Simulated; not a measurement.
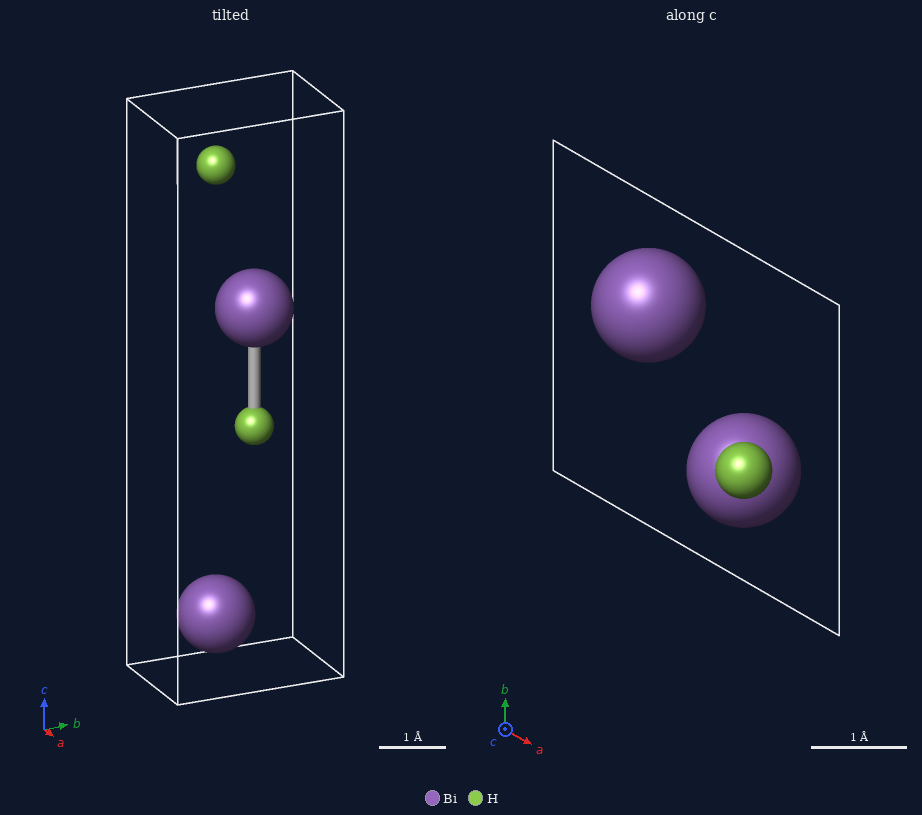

Drawn in the ball-and-stick manner and seen slightly off an axis and along the c axis. The frame is the conventional unit cell; atoms at its boundary are shown with their periodic copies. Cell: a = 3.48 Å, b = 3.48 Å, c = 8.82 Å, α = 90.00°, β = 90.00°, γ = 120.00°.

The initial geometry was a random cell made by a generator, so it need not be a real form of the compound. Earlier steps of the study, as a rule a relaxation of our own, may have changed the cell and positions, so they can lie some per cent off the listed ones. A calculation with the program used it as input.

### State composition, symmetry and coordination.

The formula is BiH. The atoms follow space group P6_3mc (No. 186); the Bravais lattice is primitive hexagonal. Cell content 2 Bi, 2 H; Z = 2. About every Bi there is one H at about 1.8 Å. Each H has one Bi at about 1.8 Å. The bonds build separate BiH groups.

Calculation details: DFT PBE, scalar-relativistic, plane waves, PAW; cutoff 420 eV, k-grid 18×18×6, Gaussian smearing of 0.1 eV, no spin polarisation.

### Predict the gap.

No gap: in this calculation bands cross the Fermi level.

### What are the atomic charges by Bader's partition?

Bi +0.30 e; H -0.30 e.

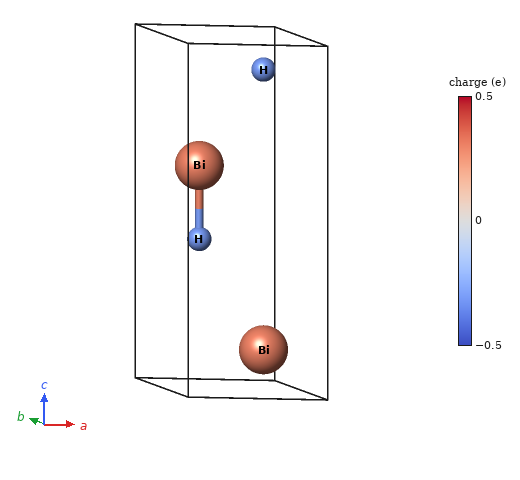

The atoms coloured by those charges. The run's cell of 4 atoms is drawn.

### Does this geometry sit at a stationary point of the energy?

Yes. All forces vanish to within 0.01 eV/Å. The pressure is 0.0 GPa, close to zero.

Timing: the PBE single point behind this (4 atoms in its input) took 93 s (wall time) on one thread of Intel Xeon at 2.6 GHz (Ice Lake), with a peak memory of 0.68 GiB. Command: `dft run input.yaml --threads 1 --pin off --max-ram 2560MiB --backend cpu --events-out ev --progress --plain --runs-dir out`. The host was shared, and the program was a development build.
